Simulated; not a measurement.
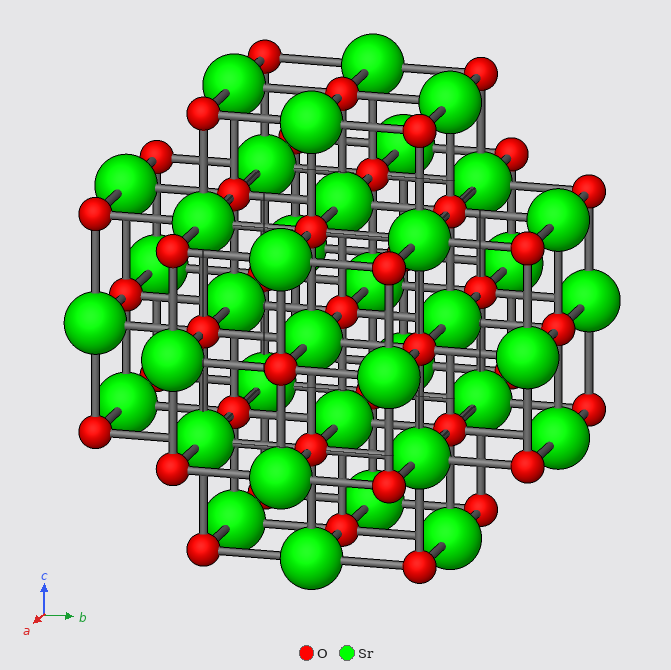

Ball-and-stick representation of a periodic structure, projected slightly off an axis. The edges of the drawn cell (a repeat of the simulation cell) are marked. Atoms just outside the outline that bond to atoms inside are added.

SrO, a = 5.160 Å, b = 5.160 Å, c = 5.160 Å, α = 90.00°, β = 90.00°, γ = 88.82°. Strictly the space group is Immm (No. 71, within 0.01 Å). It is a distorted form of a face-centred cubic structure, space group Fm-3m (No. 225) within 0.25 Å: rock salt (NaCl type). It goes back to a structure type filled with these elements by a generator (whether the compound takes this form wasn't checked). The cell was then strained or its atoms displaced on purpose. It went into a calculation with the program.

This one geometry was computed with an electronic-structure code (DFT, plane waves, PAW) at three levels of theory: r2SCAN, PBE and HSE06. It was relaxed with r2SCAN and then strained.

> Which level gives the highest pressure at this volume, and what does that say about its equilibrium volume?

Highest: PBE (1.8 GPa), which points to the largest equilibrium volume. Lowest, with the smallest volume: r2SCAN (0.0 GPa) and HSE06 (-0.3 GPa). Levels within 0.5 GPa of each other can't be told apart.

> How does the band gap change with the level of theory?

PBE: a gap of 3.29 eV, indirect; r2SCAN: a gap of 3.77 eV, indirect; HSE06: a gap of 4.77 eV, indirect.

> Collect the results in a table.

| level | cutoff (eV) | k-mesh of the run's cell | gap (eV) | pressure (GPa) |
| --- | --- | --- | --- | --- |
| r2SCAN | 500 | 8×8×8 | 3.77 | 0.0 |
| PBE | 420 | 8×8×8 | 3.29 | 1.8 |
| HSE06 | 420 | 6×6×6 | 4.77 | -0.3 |

Gaps are taken on the k-mesh, the band path or extra points of each run.

Wall-clock times with 2 atoms in the input: PBE single point, 0.76 s; r2SCAN single point, 1.5 s; HSE06 single point, 14 s. They ran on 4 threads (processor not recorded). Launch command: `dft run input.yaml --threads 4 --pin off --max-ram 3686MiB --backend cpu --events-out ev --progress --plain --runs-dir out`. Each time covers all that its run computed. The program was a development build.
